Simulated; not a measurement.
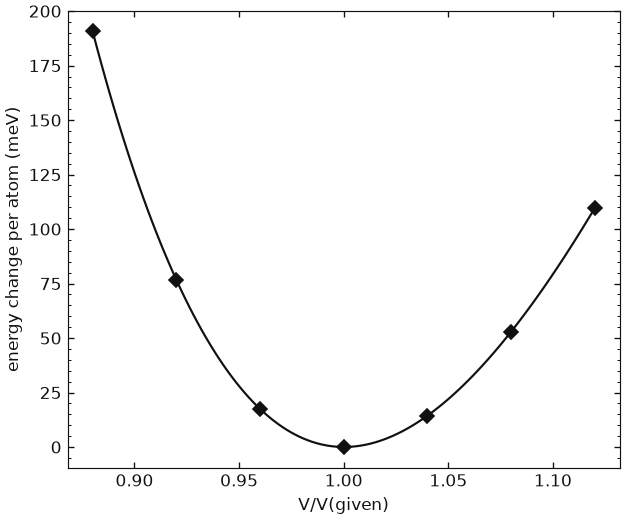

The picture above shows the energy change per atom against V/V(given).

Computed with an electronic-structure code: plane-wave DFT, scalar-relativistic PAW made under PBE with cores redone for the functional, no dispersion; the given relaxed cell is scaled uniformly, energy at zero smearing counts from the unscaled cell, pressure at the given Fermi-Dirac smearing is positive in compression. Level: LDA, no spin polarisation.

### For which of these solids was it computed?
A. Au, P6_3/mmc (No. 194), 16.6 Å³/atom
B. Hf, Pm-3m (No. 221), 22.5 Å³/atom
C. W, P6/mmm (No. 191), 15.8 Å³/atom

A, Au: energy change per atom from 0 meV to 191 meV, V0 16.59 Å³/atom, B0 191 GPa. The others give: W, energy change per atom from 0 meV to 272 meV, V0 15.77 Å³/atom, B0 307 GPa; Hf, energy change per atom from 0 meV to 114 meV, V0 22.55 Å³/atom, B0 90.3 GPa.

Time and hardware: 21 timed runs behind this took 0.76 to 3.7 s of wall time each (median 2.2 s), on 2 threads of Arm Neoverse V1 (where recorded). Some hosts were shared, and the program was a development build.
